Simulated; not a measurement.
# Antifluorite K2S, cell of 3 atoms

Wanted: energy, pressure and frontier levels of the defect-free cell (PBEsol, HSE06 and r²SCAN).

All numbers are computed with an electronic-structure code (PAW, plane waves).

### 1 The starting cell

3 atoms (1 S, 2 K); a = 5.192 Å, b = 5.192 Å, c = 5.192 Å, α = 60.00°, β = 60.00°, γ = 60.00°.

Steps to follow: (2) PBEsol single point at a 6×6×6 mesh, on 7 threads of Arm Neoverse-V2; (3) HSE06 single point at a 6×6×6 mesh, on 7 threads of Arm Neoverse-V2; (4) r²SCAN single point at a 6×6×6 mesh, on 7 threads of Arm Neoverse-V2.

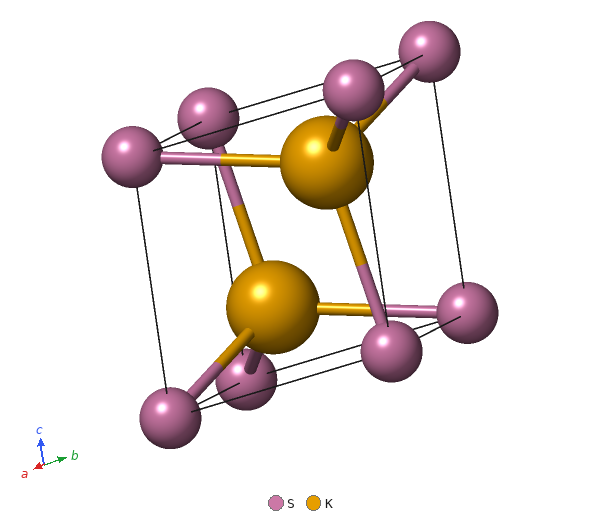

Start, viewed slightly off an axis; sulfur pink, potassium amber. Atoms on faces are repeated.

Coordinates:

```
S K
1.0
     0.00000    3.67122    3.67122
     3.67122    0.00000    3.67122
     3.67122    3.67122    0.00000
S K
1 2
Direct
  0.00000 0.00000 0.00000
  0.25000 0.25000 0.25000
  0.75000 0.75000 0.75000
```

### 2 PBEsol single point

in.yaml reads:

```yaml
crystal:
  lattice:
    - [0.000000, 3.671222, 3.671222]
    - [3.671222, 0.000000, 3.671222]
    - [3.671222, 3.671222, 0.000000]
  atoms:
    - { symbol: S, position: [0.000000, 0.000000, 0.000000] }
    - { symbol: K, position: [0.250000, 0.250000, 0.250000] }
    - { symbol: K, position: [0.750000, 0.750000, 0.750000] }
kpoints:
  mp_grid: { grid: [6, 6, 6] }
  band_path: { path: [VBM, CBM], npoints: 2 }
hamiltonian:
  xc: pbesol
scf:
  occupations: { method: fermi_dirac, width: 0.01 }
output:
  forces: true
  eigenvalues: true
  stress: true
  populations: true
```

Started as:

```
$ dft run in.yaml --threads 7 --pin off --max-ram 13300MiB --runs-dir r --events-out ev --progress --plain
```

From the report of the run (the log itself wasn't saved):

| item | value |
| --- | --- |
| plane waves | 1917 |
| k points | 16 |
| bands | 16 |
| electrons | 24 |
| SCF iterations | 6 |
| free energy (eV) | -3920.1889 |
| E at zero smearing (eV) | -3920.1889 |
| Fermi energy (eV) | 3.857 |
| largest force (eV/Å) | 0.000 on atom 1 |
| pressure (GPa) | -0.05 |

It took 0.9 s on 7 threads of Arm Neoverse-V2, shared host; peak memory 0.53 GiB.

At a 6×6×6 mesh the filled levels end at 2.673 eV and the empty ones begin at 5.014 eV, a spacing of 2.34 eV.

Between the zone's band edges, which the band path joins, the gap is 2.341 eV.

### 3 Single point with HSE06

in.yaml: that of step 2 with these lines changed.

```diff
@@ -13,3 +13,3 @@
 hamiltonian:
-  xc: pbesol
+  xc: hse06
 scf:
@@ -19,3 +19,2 @@
   eigenvalues: true
-  stress: true
   populations: true
```

Started as:

```
$ dft run in.yaml --threads 7 --pin off --max-ram 13300MiB --runs-dir r --events-out ev --progress --plain
```

The log of this run was not kept. Its report gave:

| item | value |
| --- | --- |
| plane waves | 1917 |
| k points | 16 |
| bands | 16 |
| electrons | 24 |
| SCF iterations | 10 |
| outer exchange loops | 2 |
| free energy (eV) | -3983.2749 |
| E at zero smearing (eV) | -3983.2749 |
| Fermi energy (eV) | 3.788 |
| largest force (eV/Å) | 0.000 on atom 1 |

Wall time 3.7 min (7 threads of Arm Neoverse-V2, shared host); peak memory 2.5 GiB.

Spacing of the frontier levels at a 6×6×6 mesh: 3.38 eV (2.084 to 5.466 eV).

Between the zone's band edges, which the band path joins, the gap is 3.382 eV.

### 4 r²SCAN on the same atoms

in.yaml: that of step 3 with these lines changed.

```diff
@@ -13,3 +13,3 @@
 hamiltonian:
-  xc: hse06
+  xc: r2scan
 scf:
```

Started as:

```
$ dft run in.yaml --threads 7 --pin off --max-ram 13300MiB --runs-dir r --events-out ev --progress --plain
```

Only the run's report was kept, not its log:

| item | value |
| --- | --- |
| plane waves | 2565 |
| k points | 16 |
| bands | 16 |
| electrons | 24 |
| SCF iterations | 6 |
| free energy (eV) | -3994.5605 |
| E at zero smearing (eV) | -3994.5605 |
| Fermi energy (eV) | 3.941 |
| largest force (eV/Å) | 0.000 on atom 1 |

It took 1.7 s on 7 threads of Arm Neoverse-V2, shared host; peak memory 0.79 GiB.

Top filled level 2.519 eV, lowest empty level 5.336 eV: 2.82 eV apart at a 6×6×6 mesh.

Between the zone's band edges, which the band path joins, the gap is 2.818 eV.

### 5 Summary of results

| level | time | top filled to lowest empty (eV) | gap over the zone (eV) | energy (eV/atom) | pressure (GPa) |
| --- | --- | --- | --- | --- | --- |
| PBEsol | 0.9 s (7 CPU threads) | 2.34 | 2.34 | -1306.7296 | -0.05 |
| HSE06 | 3.7 min (7 CPU threads) | 3.38 | 3.38 | -1327.7583 | - |
| r²SCAN | 1.7 s (7 CPU threads) | 2.82 | 2.82 | -1331.5202 | - |

**What this shows.** At the same k points, PBEsol gives a spacing 1.04 eV smaller and r²SCAN gives a spacing 0.56 eV smaller than the 3.38 eV of HSE06.
